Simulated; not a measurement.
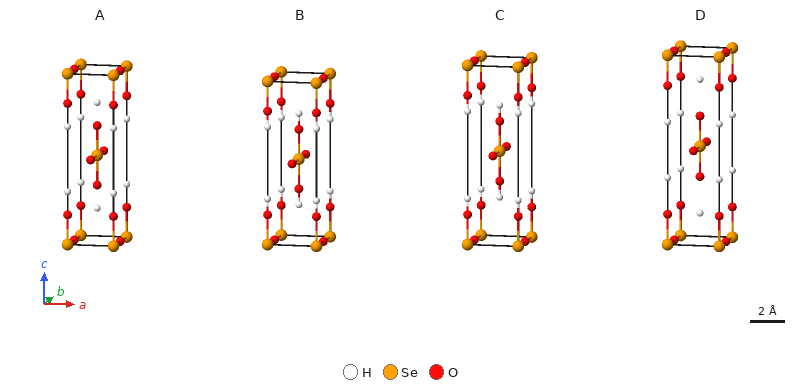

4 geometries from one relaxation of a crystal of H₂SeO₃ (built on the Sr2PdO3-71 type type), in shuffled order. A ball-and-stick model of the conventional cell (2 times the calculation's cell), seen slightly off an axis. Lengths and directions refer to the drawn axes.

Level of theory: DFT, PBEsol, plane waves, PAW. (plane-wave cutoff 420 eV; k-point mesh 8 × 8 × 8; occupations fermi dirac; smearing width 0.03 eV; no spin polarisation; cell and atoms relaxed; force threshold 0.01 eV/Å; at most 120 steps)

Question: Order the frames from highest to lowest energy.

Answer: D, A, B, C. They are steps 0, 3, 7, 18, at +1169 meV per atom, +538 meV per atom, +18.8 meV per atom relative to the last. The energy falls by 1169 meV per atom in 14 accepted moves (18 points after the start). The largest force component goes from 0.97 to 0.00079 eV/Å. Pressure: −7.96 GPa at the start and 0.00 GPa at the end. The line search rejected the trial step at point 5 of the run, counted from 0. The SCF was repeated 3 times at an unchanged geometry on a basis and grid sized afresh for the cell, which shifted the energy by 0.5 meV per atom at most. The largest moves relative to the cell, 1.05 Å, are those of H atoms. Largest moves by element: H 1.05 Å, O 0.08 Å. Se stays in place. Cell: a 3.191 → 3.128 Å (−2.0 %), b 3.611 → 3.731 Å (+3.3 %), c 11.547 → 10.928 Å (−5.4 %). Volume −4.2 %. Among the contacts that change: H–O 2.227 → 0.980 Å, O–Se 1.805 → 1.865 Å, O–Se 1.850 → 1.827 Å. New near contacts form: H–O (2.23 → 0.98 Å). The space group stays Immm (No. 71). The run took 58 s on 2 threads of Arm Neoverse V2 (shared host), peak memory 0.42 GiB.

Limits of the set-up: without a dispersion correction the spacing of layers or molecules that only dispersion holds together is unreliable.
